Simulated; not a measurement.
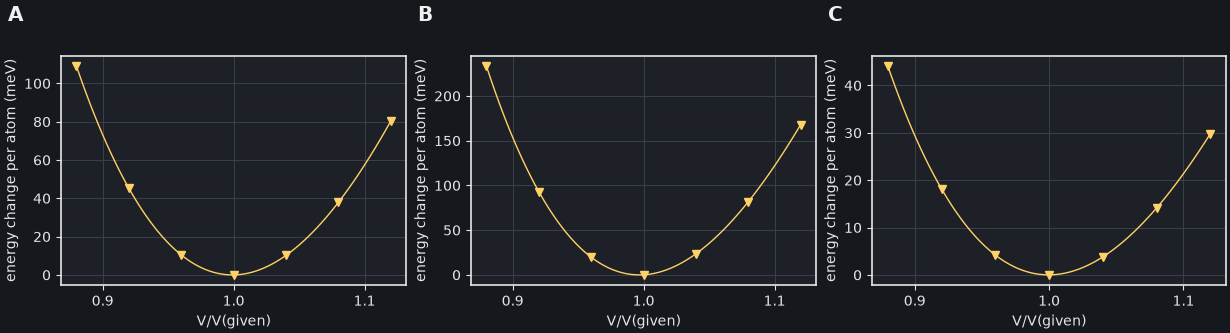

Each panel shows the energy change per atom against V/V(given) for one of these solids: Mg, Im-3m (No. 229), 23.7 Å³/atom; Re, Pm-3m (No. 221), 17.4 Å³/atom; Zr, P6_3/mmc (No. 194), 24.0 Å³/atom.

Computed with an electronic-structure code: plane-wave DFT, scalar-relativistic PAW made under PBE with cores redone for the functional, no dispersion; the given relaxed cell is scaled uniformly, energy at zero smearing counts from the unscaled cell, pressure at the given Fermi-Dirac smearing is positive in compression. Level: RPBE, no spin polarisation.

**Which panel belongs to which solid?**

A is Zr (energy change per atom from 0 meV to 109 meV, V0 24 Å³/atom, B0 86 GPa); B is Re (energy change per atom from 0 meV to 233 meV, V0 17.34 Å³/atom, B0 251 GPa); C is Mg (energy change per atom from 0.00 meV to 44.04 meV, V0 23.68 Å³/atom, B0 33.6 GPa).

Time and hardware: 21 timed runs behind this (RPBE equation of state) needed 0.8 to 2.9 s of wall time each (median 1 s), on 2 threads of Arm Neoverse V1 (where recorded). Some hosts were shared with other jobs. The program was a development build.
